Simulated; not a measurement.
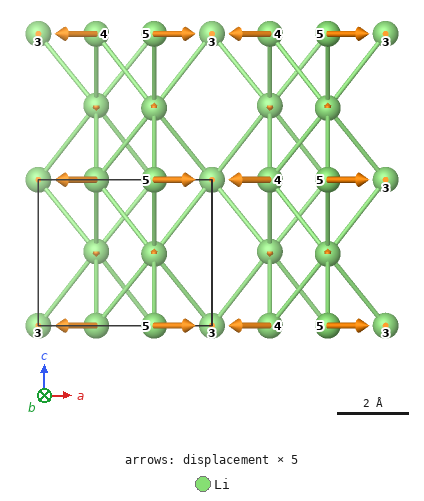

This is a relaxation of a crystal of Li (built on the random type) (coarse preliminary run). The starting structure is drawn; orange arrows show the displacements (the part carried along by the change of the cell is left out), magnified 5 times.

A ball-and-stick model of the cell of the calculation, repeated 2 × 1 × 2 with one cell outlined, seen along the b axis.

Case: random cell with space group P321 (No. 150).

Theory: DFT PBE, scalar-relativistic, plane waves, PAW. Settings: plane-wave cutoff 420 eV; k-point mesh 6 × 6 × 4; occupations gaussian; smearing width 0.1 eV; no spin polarisation; cell and atoms relaxed; force threshold 0.04 eV/Å; at most 70 steps.

### Describe the change and its energy.

The energy falls by 0.145 eV per cell of the calculation in 3 accepted moves (4 points after the start). The largest force component goes from 0.37 to 0.014 eV/Å. Pressure: 0.09 GPa at the start and −0.09 GPa at the end. At 1 point the geometry stayed and the basis and grid were re-selected for the new cell (energy shift of 0.1 meV per cell of the calculation at most each time). The largest moves relative to the cell, 0.27 Å, are those of Li atoms. The drawn cell changes as follows: a = b 5.651 → 5.697 Å (+0.8 %), c 4.113 → 3.812 Å (−7.3 %); the volume changes by −5.8 %. Some distances before and after: Li–Li 3.263 → 2.819 Å, Li–Li 2.764 → 2.797 Å, Li–Li 2.814 → 2.799 Å. Bond angles that change, for instance: Li–Li–Li 140.9° → 128.3°, Li–Li–Li 140.2° → 128.2°, Li–Li–Li 95.0° → 85.9°. The space group (tolerance 0.01 Å) goes from P321 (No. 150) to P-62m (No. 189).

Limits of the set-up: the k-point mesh may be coarse for a cell with partly filled bands.

The PBE cell relaxation behind this (5 atoms in its input) took 11 s of wall time on one thread (processor not recorded). The program was a development build.
